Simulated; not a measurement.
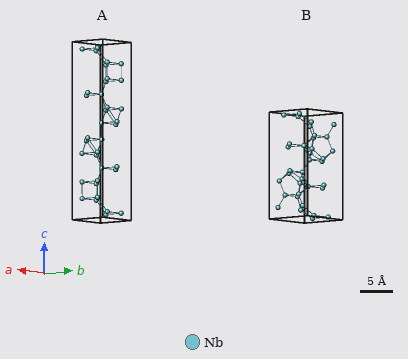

Two geometries of solid Nb (built on the alpha-boron_166 type) (coarse preliminary run), drawn at one scale. One is the start of a relaxation, the other its converged end. A ball-and-stick model of the conventional cell (3 times the calculation's cell), seen from a free direction. Lengths and directions refer to the drawn axes.

All numbers below come from DFT PBEsol, scalar-relativistic, plane waves, PAW. Settings: plane-wave cutoff 420 eV; k-point mesh 3 × 3 × 3; occupations gaussian; smearing width 0.1 eV; no spin polarisation; cell and atoms relaxed; force threshold 0.04 eV/Å; at most 70 steps.

> Which one is relaxed?

Structure A is the relaxed one. Case: alpha-boron type (R-3m, No. 166). Over 22 accepted moves (28 points after the start) the energy falls by 1181 meV per atom. The largest force component goes from 3.7 to 0.009 eV/Å. The pressure goes from 39.96 to 0.05 GPa. The line search rejected the trial steps at points 10, 12, 23 of the run, counted from 0. At 3 points the geometry stayed and the basis and grid were re-selected for the new cell (energy shift of 99.3 meV per atom at most each time). The largest moves relative to the cell, 0.57 Å, are those of Nb atoms. The drawn cell changes as follows: a = b 6.810 → 5.457 Å (−19.9 %), c 17.420 → 29.025 Å (+66.6 %); the volume changes by +7.0 %. Near-neighbour distances that change, for instance: Nb–Nb 2.493 → 4.660 Å, Nb–Nb 4.382 → 2.711 Å, Nb–Nb 4.022 → 2.762 Å, Nb–Nb 2.314 → 2.698 Å. New near contacts form: Nb–Nb (4.02 → 2.76 Å), Nb–Nb (4.38 → 2.71 Å). Near contacts open: Nb–Nb (2.49 → 4.66 Å). Bond angles that change, for instance: Nb–Nb–Nb 60.1° → 111.3°, Nb–Nb–Nb 108.9° → 58.3°, Nb–Nb–Nb 107.0° → 58.9°. The space group stays R-3m (No. 166). The run took of the order of 4 core-minutes on a shared host.
